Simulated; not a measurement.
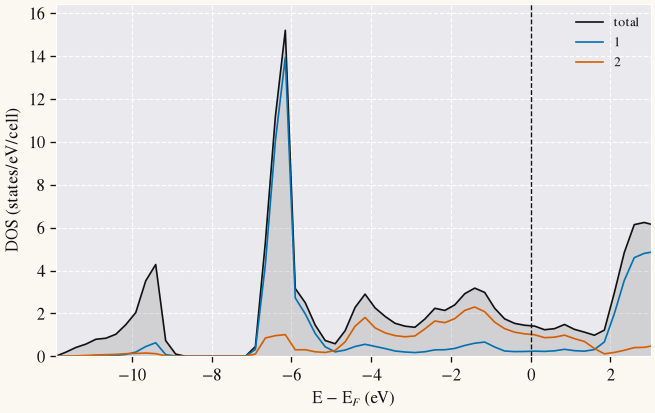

Density of states. Energies are counted from the Fermi level. The partial curves are projected on Löwdin-orthogonalised atomic shells.

System: MnSb, space group Fm-3m, 4 atoms in the cell, a structure borrowed from another compound.

DFT with PBEsol, PAW plane waves, Ueff = 5.27 eV on Mn d, spin-polarised, 6×6×5 k mesh.

**Assign each number in the legend. The candidates: Mn 3d, Sb 5p.**

1 is Mn 3d; 2 is Sb 5p.

**Metal or insulator, and how many states lie at the Fermi level?**

It is a metal. The density of states at the Fermi level is about 1.4 per eV and cell (mean within 0.25 eV), or 0.36 per atom.

This magnetic state lies 29 meV an atom above the lowest one found. The structure was built from a prototype or by substitution, so it need not be a known phase. The cell is at 12 GPa in this functional.

The run behind this (4 atoms in its input) took 37 s of wall time on one thread (processor not recorded). The program was a development build.
